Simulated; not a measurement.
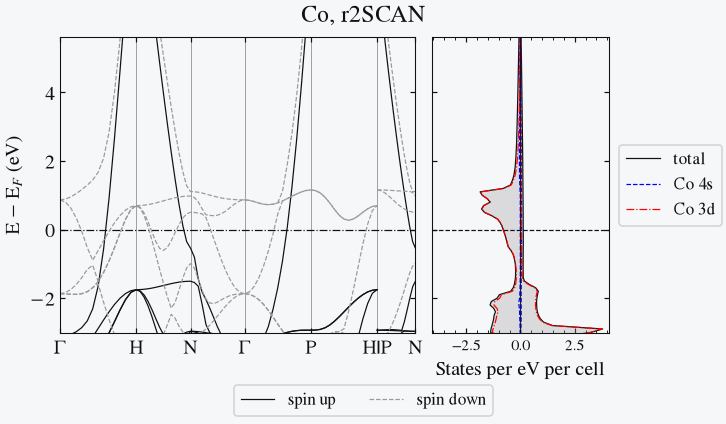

Band structure and density of states. Energies are counted from the Fermi level. The partial curves are projected on Löwdin-orthogonalised atomic shells. Spin-down states are drawn negative.

### What lattice type does the k path imply?

A body-centred cubic lattice: the path Γ–H–N–Γ–P–H|P–N runs through the special points of its Brillouin zone.

The material is Co, space group Im-3m, 1 atom in the cell, bcc type.

Method: DFT r2SCAN, scalar-relativistic, plane waves, PAW, spin-polarised, 20×20×20 k mesh, 600 eV cutoff, Gaussian smearing of 0.05 eV.

### Does this material conduct, going by its bands?

A metal: 1 spin-up and 3 spin-down bands cross the Fermi level along this path.

### What do the unequal spin channels mean for the moment?

The two spin channels differ: the cell has a net moment of 1.9 μB, with spin up in the majority.

### On which lines of the path do bands cross the Fermi level?

Bands cross the Fermi level on every line of the path.

Run time: the r2SCAN single point behind this needed 29 s of wall time on 2 threads (processor not recorded). The program was a development build.
